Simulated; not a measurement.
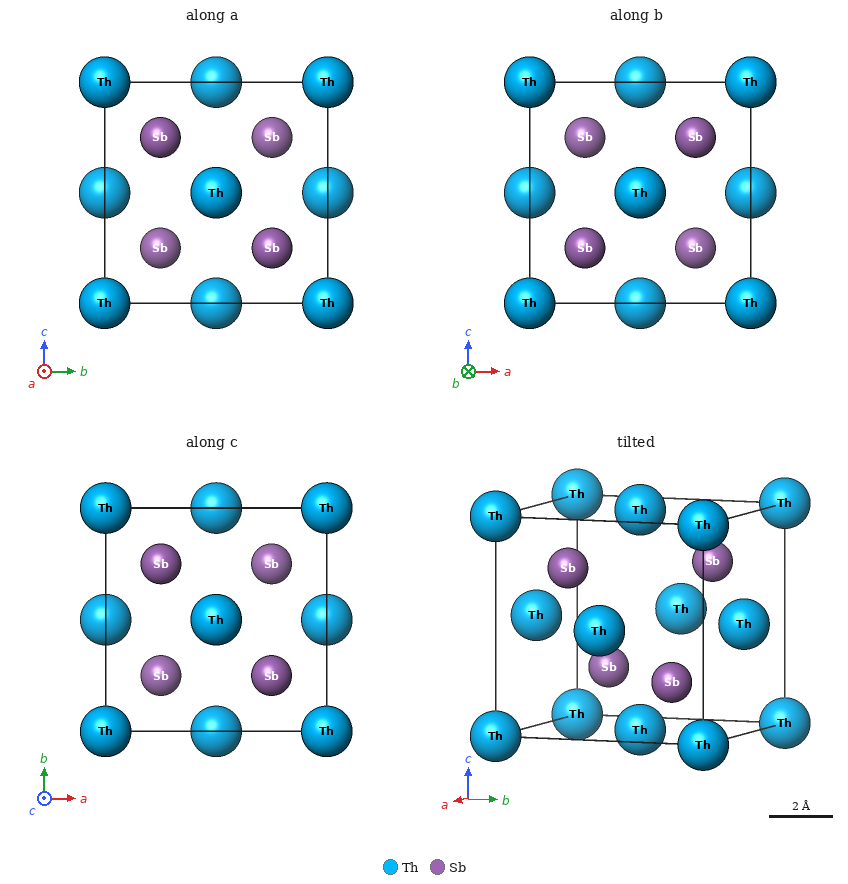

Shown here is a spheres-only view of the crystal, taken along the a axis, along the b axis, along the c axis and slightly off an axis. Thin lines show the drawn cell (a repeat of the simulation cell), with boundary atoms drawn in all their periodic places.

Lattice parameters: a = 7.0534 Å, b = 7.1240 Å, c = 7.0534 Å, α = 90.000°, β = 90.000°, γ = 90.000°.

Q: Record the structure as a CIF in P1 with every atom of the cell.

A:
```cif
data_structure
_symmetry_space_group_name_H-M 'P 1'
_symmetry_Int_Tables_number 1
_cell_length_a 7.0534
_cell_length_b 7.1240
_cell_length_c 7.0534
_cell_angle_alpha 90.000
_cell_angle_beta 90.000
_cell_angle_gamma 90.000
_cell_volume 354.42
loop_
_atom_site_label
_atom_site_type_symbol
_atom_site_fract_x
_atom_site_fract_y
_atom_site_fract_z
_atom_site_occupancy
Th1 Th 0.0000 0.0000 0.0000 1
Sb1 Sb 0.2500 0.2500 0.2500 1
Th2 Th 0.5000 0.5000 0.0000 1
Sb2 Sb 0.7500 0.7500 0.2500 1
Th3 Th 0.5000 0.0000 0.5000 1
Sb3 Sb 0.7500 0.2500 0.7500 1
Th4 Th 0.0000 0.5000 0.5000 1
Sb4 Sb 0.2500 0.7500 0.7500 1
```

The cell started as a structure type filled with these elements by a generator (whether the compound takes this form wasn't checked). The cell was then strained or its atoms displaced on purpose. It went into a calculation with the program.

The HSE06 single point behind this (2 atoms in its input) took 31 s of wall time on 4 threads (processor not recorded). The program was a development build.
